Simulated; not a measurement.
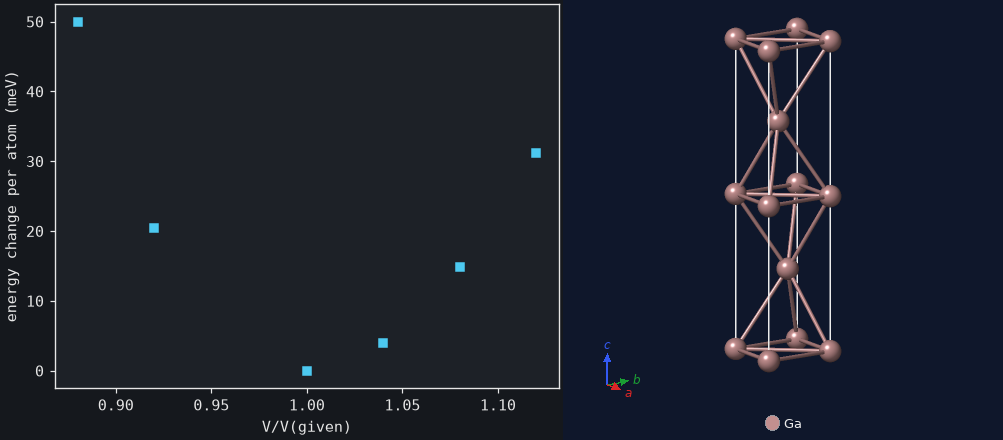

Plotted: energy change per atom against V/V(given) for Ga, space group P6_3/mmc (No. 194). The conventional cell is drawn beside the plot.

The given structure:
```xyz
4
Lattice="3.0207 0.0000 0.0000 -1.5103 2.6160 0.0000 0.0000 0.0000 9.8640" Properties=species:S:1:pos:R:3 pbc="T T T"
Ga    1.5103    2.6160    0.0000
Ga    0.0000    0.0000    4.9320
Ga    0.0000    1.7440    2.4660
Ga    1.5103    0.8720    7.3980
```

Computed with an electronic-structure code: plane-wave DFT, scalar-relativistic PAW made under PBE with cores redone for the functional, no dispersion; the given relaxed cell is scaled uniformly, energy at zero smearing counts from the unscaled cell, pressure at the given Fermi-Dirac smearing is positive in compression. Level: revPBE, no spin polarisation.

- wave cutoff: 420 eV
- smearing width: 0.1 eV
- k mesh: 13×13×4

V(given) is 19.49 Å³/atom.

The point at V/V(given) 0.96 is left out of the plot. What does the calculation give there?

```json
{"V/V(given)": "0.96", "energy change per atom (meV)": "4.72"}
```

Cost: 7 timed runs behind this (revPBE equation of state; inputs of 4 atoms) needed 3.2 to 4.3 s of wall time each (median 4 s), on 2 threads of Arm Neoverse V2. The hosts were shared, so the times are rough. The program was a development build.
